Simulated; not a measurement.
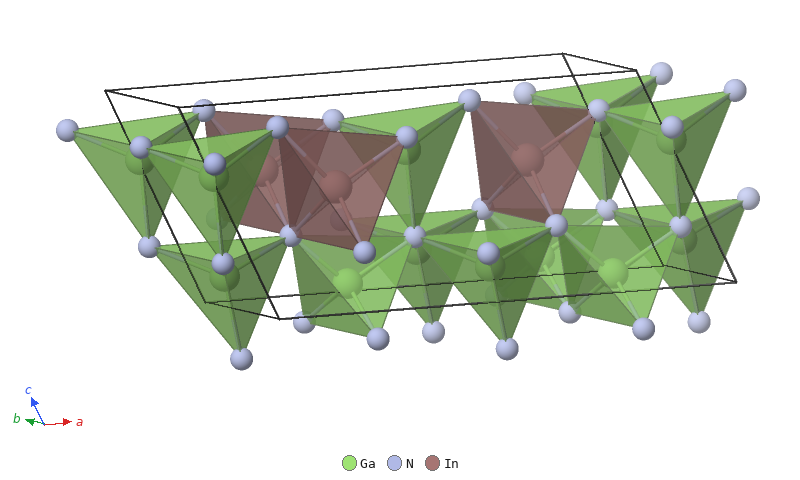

The crystal in a polyhedral representation, seen from a general direction. Atoms at the boundary of the conventional unit cell (the box) are drawn once for each face, edge or corner they touch. A few atoms beyond the faces are included.

InGa$_{3}$N$_{4}$, space group Cm (No. 8), a = 12.06 Å, b = 3.27 Å, c = 5.68 Å, α = 90.00°, β = 117.80°, γ = 90.00°.

The calculation used difference of finished runs, DFT, PBE0, plane waves, PAW, with E_cut = 420 eV.

Question: Classify it as metallic or gapped, with the value.

Answer: A semiconductor at this level, with a gap of 2.85 eV.

The initial geometry was a structure type filled with these elements by a generator (whether the compound takes this form wasn't checked). Earlier steps of the study, as a rule a relaxation of our own, may have changed the cell and positions, so they can lie some per cent off the listed ones. It went into a calculation with the program.
